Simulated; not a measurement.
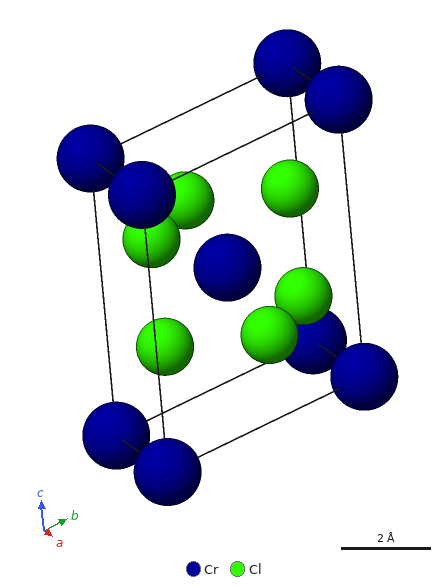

This spheres-only model is shown slightly off an axis. The simulation cell is outlined; an atom on or near a face, edge or corner is repeated at each equivalent position.

```yaml
crystal:
  lattice:
    - [6.19233, 0.00000, 0.00000]
    - [-3.09617, 5.36272, 0.00000]
    - [-3.09617, 1.78757, 5.62101]
  atoms:
    - { symbol: Cr, position: [0.00000, 0.00000, 0.00000] }
    - { symbol: Cr, position: [0.50000, 0.50000, 0.50000] }
    - { symbol: Cl, position: [0.88380, 0.75000, 0.75000] }
    - { symbol: Cl, position: [0.25000, 0.38380, 0.75000] }
    - { symbol: Cl, position: [0.61620, 0.11620, 0.75000] }
    - { symbol: Cl, position: [0.11620, 0.25000, 0.25000] }
    - { symbol: Cl, position: [0.75000, 0.61620, 0.25000] }
    - { symbol: Cl, position: [0.38380, 0.88380, 0.25000] }
```

The calculation used DFT, PAW plane waves, PBE+U, with plane waves up to 420 eV, the zone sampled with 5×5×5 points, Fermi-Dirac smearing of 0.1 eV, U_eff = 5.71 eV on Cr d, inter-site V terms, collinear spins. The state is ferromagnetic.

### How charged are the atoms, by the Bader scheme?

Cr +1.60 e; Cl -0.53 e.

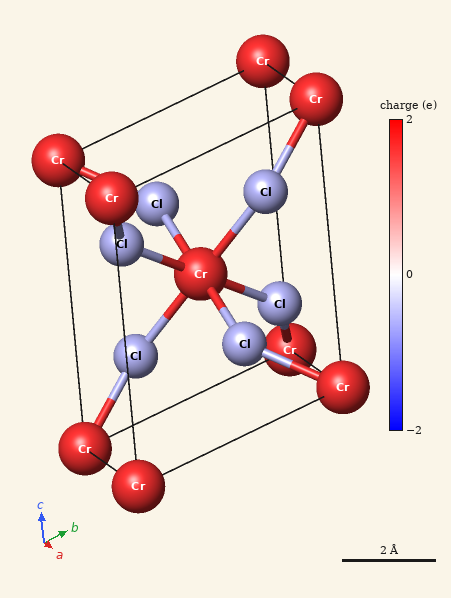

The atoms coloured by those charges.

Where the cell comes from: a generated cell, made by putting these elements into a known structure type (the compound may or may not exist in this form). No relaxation was applied. A calculation with the program used it as input.

Cost: the run behind this (8 atoms in its input) took 2.3 min on one thread of Intel Xeon 6975P-C (Granite Rapids), with a peak memory of 1.4 GiB. Launch command: `dft run input.yaml --threads 1 --pin off --max-ram 2560MiB --backend cpu --events-out ev --progress --plain --runs-dir out`. The host was shared with other jobs. The program was a development build.
